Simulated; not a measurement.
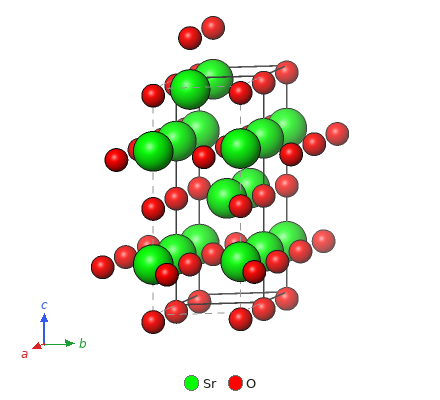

The structure; the drawing may span several cells.

Given this structure, the end point of a relaxation with DFT PBEsol, scalar-relativistic, plane waves, PAW; the starting structure was generated, so it need not be a known form of this composition, written in its standard cell:

```
CELL_PARAMETERS angstrom
4.16965 0.00000 0.00000
-2.08482 3.61102 0.00000
0.00000 0.00000 10.49552
ATOMIC_POSITIONS crystal
Sr 0.66667 0.33333 0.97760
O 0.66667 0.33333 0.20444
Sr 0.00000 0.00000 0.22367
O 0.00000 0.00000 0.46928
Sr 0.33333 0.66667 0.47760
O 0.33333 0.66667 0.70444
Sr 0.00000 0.00000 0.72367
O 0.00000 0.00000 0.96928
```

### Predict the [101] zone-axis pattern (200 kV, kinematic, B = 0.5 Å²).

The spots form a centred rectangular net whose two shortest vectors correspond to d = 3.61 Å and 3.41 Å, 61.8° apart. They are 0 1 0 and 1 0 -1. The pattern has symmetry 2mm. A glide plane extinguishes reflections such as 1 -2 -1, 1 1 -1; reflections such as 3 -3 -3, 3 0 -3 are allowed by the space group but vanish because the atoms sit on special positions.

Strongest reflections with d > 1.02 Å, one of each family (|F|² from tabulated Gaussian fits of the electron scattering factors, times a small damping for the curvature of the Ewald sphere):

```
   hkl  d (Å)  I (strongest = 100)
1 0 -1  3.415                  100
 0 3 0  1.204                   85
 0 1 0  3.611                   50
2 0 -2  1.707                   31
2 1 -2  1.321                   17
1 2 -1  1.353                   15
```

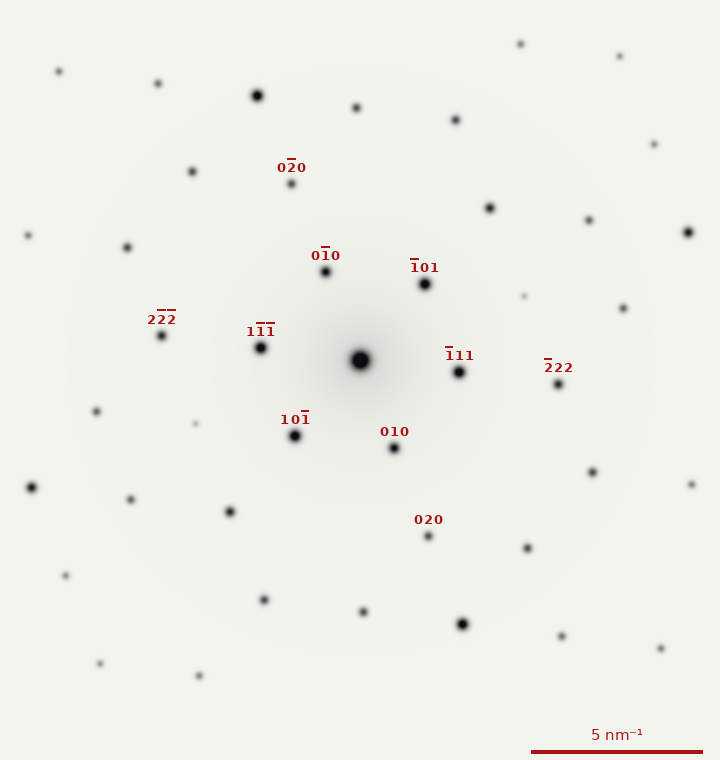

Calculated pattern, seen from the source side with [101] pointing towards the source.

The PBEsol cell relaxation behind this (8 atoms in its input) needed 82 s on one thread of AMD EPYC 9R45 (Zen 5), with a peak memory of 0.47 GiB. Launch command: `dft run input.yaml --threads 1 --pin off --max-ram 2560MiB --backend cpu --events-out ev --progress --plain --runs-dir out`. The host was shared, so the time is rough. The program was a development build.
